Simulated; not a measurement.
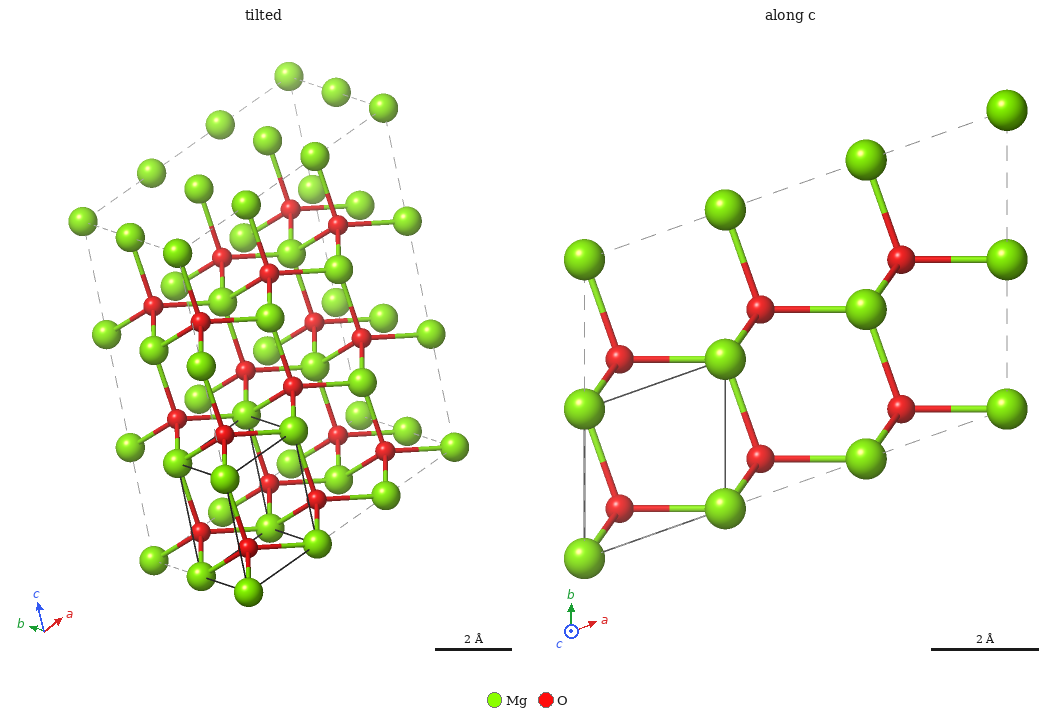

This ball-and-stick model is shown slightly off an axis and along the c axis. The simulation cell (solid box) is repeated to 3×2×3 cells.

Input used:
```yaml
crystal:
  lattice:
    - [0.0, 2.2820056627, 2.2820056627]
    - [2.2820056627, 0.0, 2.2820056627]
    - [2.2820056627, 2.2820056627, 0.0]
  atoms:
    - { symbol: Mg, position: [0.0, 0.0, 0.0] }
    - { symbol: O, position: [0.25, 0.25, 0.25] }
kpoints:
  mp_grid: { grid: [10, 10, 10] }
  band_path:
    path:
      - [0.0, 0.0, 0.0]
      - [-0.5, -0.5, 0.0]
      - [-0.375, -0.375, 0.25]
      - [-0.375, 0.0, 0.375]
      - [0.0, 0.0, 0.5]
      - [-0.5, -0.25, 0.25]
    npoints: 1
hamiltonian:
  xc: r2scan
scf:
  occupations: { method: fixed }
  n_extra_bands: 4
output:
  forces: true
  stress: true
  eigenvalues: true
```

Electronic-structure method: DFT, r2SCAN, plane waves, PAW. Parameters: wavefunction cutoff 500 eV, k-points on a 10×10×10 grid, no spin polarisation.

### Metal or not?

An insulator at this level, with a gap of 4.34 eV, direct.

### Which way would the volume go on relaxing?

The computed pressure is 0.0 GPa, close to zero.

Provenance: a structure type filled with these elements by a generator (whether the compound takes this form wasn't checked). Earlier steps of the study may have refined or changed the cell and positions. A calculation with the program used it as input.

Cost: the r2SCAN single point behind this (2 atoms in its input) needed 2 s (wall time) on 2 threads (processor not recorded). The program was a development build.
